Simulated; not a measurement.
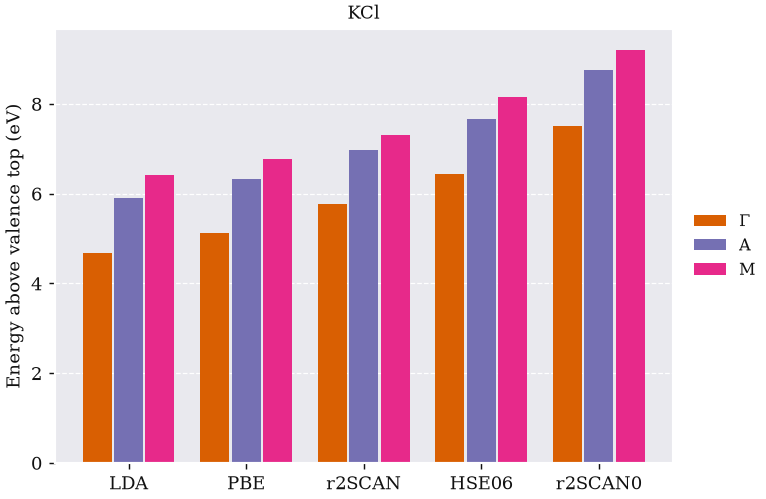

Lowest conduction level at each named k point, counted from the valence-band top at Γ, by several methods on one cell of NiAs-type KCl, space group P6_3/mmc (No. 194), 4 atoms in the cell, relaxed with r2SCAN; a = 4.340 Å, c = 7.636 Å (hexagonal axes). All runs are without spin-orbit coupling and carry no moments.

```
 method  program  Γ (eV)  A (eV)  M (eV)
    LDA  unnamed    4.68    5.91    6.41
    PBE  unnamed    5.13    6.32    6.77
 r2SCAN  unnamed    5.76    6.97    7.31
  HSE06  unnamed    6.44    7.66    8.16
r2SCAN0  unnamed    7.50    8.75    9.20
```

One method is left out: G0W0@PBE. Predict its row. It was run as: PBE, built-in PAW set, 6×6×2 k mesh, 420 eV cutoff, fixed occupations, G0W0 with empty bands 371, screening cutoff 120 eV and frequency treatment contour deformation.

Answer. It starts from PBE, whose row gives 5.13 eV at Γ. G0W0@PBE gives 7.80 eV at Γ, 9.09 eV at A and 9.92 eV at M, which is +2.67 eV from PBE at Γ.

Does G0W0@PBE shift these levels rigidly from PBE?

Answer. The shifts are +2.67 eV at Γ, +2.77 eV at A and +3.15 eV at M, and at points that aren't plotted +3.21 eV (L), +3.09 eV (K) and +3.12 eV (H): over the named points that both runs hold, a spread of 0.54 eV on a mean of 3.00 eV, so one shift doesn't describe them.

How do the methods rank at Γ?

Answer. From low to high: LDA 4.68, PBE 5.13, r2SCAN 5.76, HSE06 6.44, r2SCAN0 7.50, G0W0@PBE 7.80 eV.

Settings. LDA: built-in PAW set, 12×12×4 k mesh, 420 eV cutoff, fixed occupations. PBE: built-in PAW set, 12×12×4 k mesh, 420 eV cutoff, Fermi-Dirac smearing of 0.02 eV. r2SCAN: built-in PAW set, 12×12×4 k mesh, 500 eV cutoff, fixed occupations. HSE06: built-in PAW set, 6×6×2 k mesh, 420 eV cutoff, fixed occupations. r2SCAN0: built-in PAW set, 6×6×2 k mesh, 500 eV cutoff, fixed occupations.

These are six of the 8 methods that were run on this cell. The usual form of KCl is rocksalt. LDA, r2SCAN, HSE06 and r2SCAN0: the PAW data sets were made with another functional. LDA, GGA and most meta-GGA functionals understate gaps. HSE06 and r2SCAN0: the k mesh is thin for exact exchange. G0W0@PBE: the k mesh is thin for GW. The GW values are at finite bands, cutoffs and mesh, short of the basis limit.

Cost: 6 timed runs behind this (inputs of 4 atoms) took 15 s to 13 min of wall time each (median 2.4 min), on 2 threads of Intel Xeon at 2.5 GHz (Skylake/Cascade Lake). For example: LDA single point, 15 s; PBE band structure, 19 s; r2SCAN single point, 34 s; r2SCAN0 single point, 4.1 min; HSE06 single point, 4.7 min. Launch command: `dft run input.yaml --threads 2 --pin off --max-ram 2211MiB --backend cpu --events-out ev --progress --plain --runs-dir out`. Each time covers all that its run computed. The hosts were shared, and the program was a development build.
